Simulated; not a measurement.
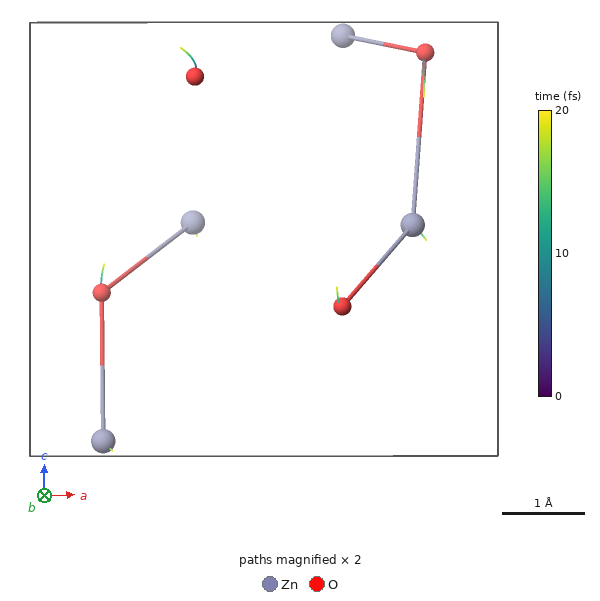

A Born-Oppenheimer molecular dynamics run of an 8-atom cell of ZnO, 20 fs long. Lines trace each atom's path, coloured by time; spheres stand at the starting positions. The excursions are magnified 2 times. Seen along the b axis in the simulation cell.

The calculation used DFT, PAW plane waves, PBE. Run with plane-wave cutoff 420 eV; k-point mesh 3 × 4 × 3; Fermi-Dirac smearing 0.05 eV; constant energy (NVE); velocities drawn for 300 K; time step 1 fs.

Q: Describe the motion.

A: Root-mean-square distances from the starting positions over the second half, with the common drift of all atoms taken out: O 0.16 Å, Zn 0.08 Å. The run lasts only 20 fs, too short to tell vibration from diffusion. The mean temperature in the second half is 1400 K (standard deviation 183 K). It is well above the start because potential energy is released as heat. The potential energy still changes at the end, so equilibrium isn't shown. The potential energy in the second half lies on average 125 meV per atom below the first frame. The first frame is far from relaxed (forces up to 3.1 eV/Å), so much of the motion is the structure settling. The total energy stays between −0.2 and 0 meV per atom of its start. A straight-line fit has a slope that amounts to −0.22 meV per atom over 20 fs (0.2 % of the mean kinetic energy), and the ripple about it is under 0.1 % of the kinetic energy's fluctuation. With a drift under 2 % and a ripple under 7 %, the integration is accurate.

Cost: the run behind this (8 atoms in its input) took 1.9 min of wall time on 2 threads (processor not recorded). The command was `dft run input.yaml --threads 2 --pin off --max-ram 2560MiB --backend cpu --events-out ev --progress --plain --runs-dir out`. The program was a development build.
